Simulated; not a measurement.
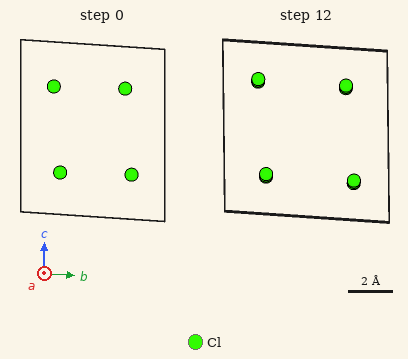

The structure of solid Cl (a generated structure, set up in P-1) (coarse preliminary run) before (left) and after (right) a relaxation, at one scale.

Style: ball-and-stick. Shown: the cell of the calculation, along the a axis.

Method: DFT PBE, scalar-relativistic, plane waves, PAW.

Input file:
```yaml
crystal:
  lattice:
    - [2.3142833215, 0.0, 0.0]
    - [-0.0015485329, 6.6401580462, 0.0]
    - [-0.5577918892, -0.5313102852, 7.9068234753]
  atoms:
    - { symbol: Cl, position: [0.494401913, 0.7261370065, 0.7563168857] }
    - { symbol: Cl, position: [0.5116396674, 0.7700301853, 0.2588519622] }
    - { symbol: Cl, position: [0.4883603326, 0.2299698147, 0.7411480378] }
    - { symbol: Cl, position: [0.505598087, 0.2738629935, 0.2436831143] }
basis:
  ecutwfc: 420
kpoints:
  mp_grid: { grid: [8, 4, 2] }
hamiltonian:
  xc: pbe
scf:
  occupations: { method: gaussian, width: 0.1 }
  lower_state_search: "off"
output:
  forces: true
  stress: true
  eigenvalues: true
relax:
  adjacent_minimum: "off"
  f_tol: 0.04
  max_steps: 70
  cell: { stress_tol: 0.4 }
```

Launched with:
```bash
dft run input.yaml --threads 1 --pin off --max-ram 2560MiB --backend cpu --events-out ev --progress --plain --runs-dir out
```

Describe what moved and what it gained.

The largest moves relative to the cell, 0.32 Å, are those of Cl2 and Cl3. Cl2 goes along [0 1 −2]. The volume changes by +13.2 %, with a 2.314 → 2.302 Å (−0.5 %), b 6.640 → 7.589 Å (+14.3 %), c 7.944 → 7.898 Å (−0.6 %), α 93.8° → 94.6°, β 94.0° → 91.1°. Among the contacts that change: Cl1–Cl1 2.314 → 2.302 Å. The space group stays P-1 (No. 2). The energy falls by 9.7 meV per atom in 7 accepted moves (12 points after the start). Largest force component: 0.022 eV/Å at the start, 0.002 eV/Å at the end. Pressure: 0.17 GPa at the start and 0.05 GPa at the end. The line search rejected the trial steps at points 1, 5, 9, 10 of the run, counted from 0. At 1 point the geometry stayed and the basis and grid were re-selected for the new cell (energy shift of 0.7 meV per atom at most each time).

Limits of the set-up: the k-point mesh may be coarse for a cell with partly filled bands.

Cost: the PBE cell relaxation behind this (4 atoms in its input) took 1.9 min on one thread of Arm Neoverse N1, with a peak memory of 0.37 GiB. The host was shared with other jobs. The program was a development build.
